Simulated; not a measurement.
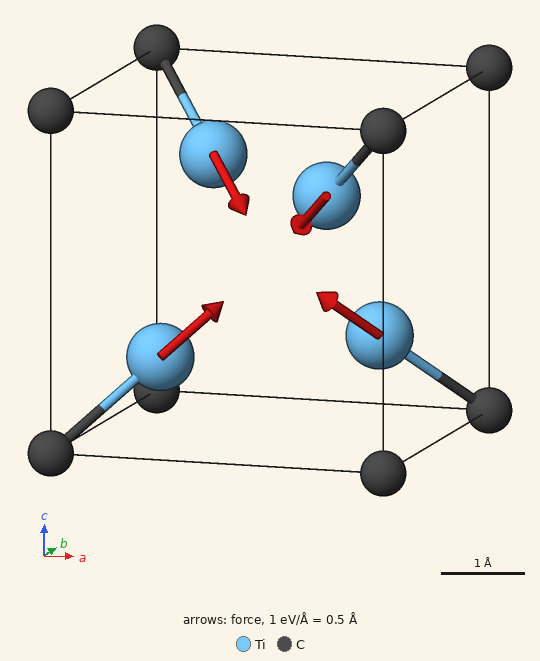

Starting geometry of crystalline Ti4C (a generated structure, set up in P-43m) (coarse preliminary run) with the computed forces as red arrows. Style: ball-and-stick. Shown: the cell of the calculation, slightly off an axis.

All numbers below come from DFT PBE, scalar-relativistic, plane waves, PAW. Set-up: plane-wave cutoff 420 eV; k-point mesh 4 × 4 × 4; occupations gaussian; smearing width 0.1 eV; no spin polarisation; cell and atoms relaxed; force threshold 0.04 eV/Å; at most 70 steps.

Q: What follows when this structure is relaxed?

A: It isn't relaxed: the largest force vector, on Ti atoms, is 2.14 eV/Å. The atoms end up moving mostly along the starting forces (cosine between the two patterns 1.00). Over 3 accepted moves (4 points after the start) the energy falls by 107 meV per atom. Largest force component: 1.2 eV/Å at the start, 0.026 eV/Å at the end. The pressure goes from 16.42 to 0.07 GPa. The SCF was repeated once at an unchanged geometry on a basis and grid sized afresh for the cell, which shifted the energy by 1.0 meV per atom at most. The largest moves relative to the cell, 0.052 Å, are those of Ti atoms. C stays in place. The volume changes by +9.2 %, with a = b = c 4.241 → 4.368 Å (+3.0 %). Near-neighbour distances that change, for instance: Ti–Ti 2.999 → 3.173 Å, C–Ti 1.836 → 1.943 Å, Ti–Ti 2.999 → 3.090 Å, Ti–Ti 2.999 → 3.004 Å. The space group stays P-43m (No. 215). Cost: 15 s on 1 thread of Intel(R) Xeon(R) Processor @ 2.70GHz, on a shared host, peak memory 0.34 GiB.

Limits of the set-up: the k-point mesh may be coarse for a cell with partly filled bands.
